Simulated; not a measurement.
```cif
data_structure
_symmetry_space_group_name_H-M 'P 1'
_symmetry_Int_Tables_number 1
_cell_length_a 5.2135
_cell_length_b 5.2135
_cell_length_c 14.3684
_cell_angle_alpha 90.000
_cell_angle_beta 90.000
_cell_angle_gamma 120.000
_cell_volume 338.21
loop_
_atom_site_label
_atom_site_type_symbol
_atom_site_fract_x
_atom_site_fract_y
_atom_site_fract_z
_atom_site_occupancy
Cs1 Cs 0.00000 0.00000 0.00000 1
Cs2 Cs 0.66667 0.33333 0.33333 1
Cs3 Cs 0.33333 0.66667 0.66667 1
I1 I 0.33333 0.66667 0.16667 1
I2 I 0.00000 0.00000 0.50000 1
I3 I 0.66667 0.33333 0.83333 1
```

Space group R-3m; started from the rocksalt prototype, which need not be the ambient phase; changed on purpose from its base cell (epitaxial 111 strain -5.3%).

Theory: DFT, r2SCAN, plane waves, PAW.

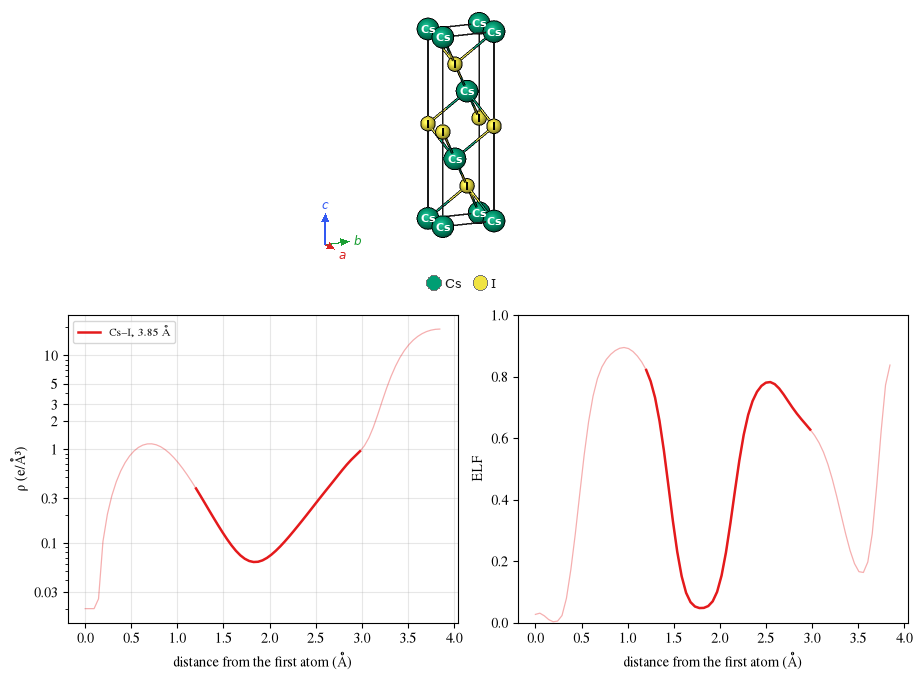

CsI. Valence charge density (pseudo) and electron localisation function along straight lines between neighbouring atoms. Thin, pale parts lie inside the atomic spheres. The structure is drawn too.

The density is the valence pseudo-density of a PAW calculation; it isn't the true density close to the nuclei.

Question: What can be read from the curves?

Answer: Cs–I (3.85 Å): ρ is about 0.07 e/Å³ halfway; the ELF peaks at about 0.80 in the valence shell of I, 1.3 Å from its nucleus, and drops to about 0.05 between the two atoms (a largely ionic contact).

Time and hardware: the r2SCAN single point behind this (2 atoms in its input) needed 7 s (wall time) on 4 threads (processor not recorded). Command: `dft run input.yaml --threads 4 --pin off --max-ram 3686MiB --backend cpu --events-out ev --progress --plain --runs-dir out`. The program was a development build.
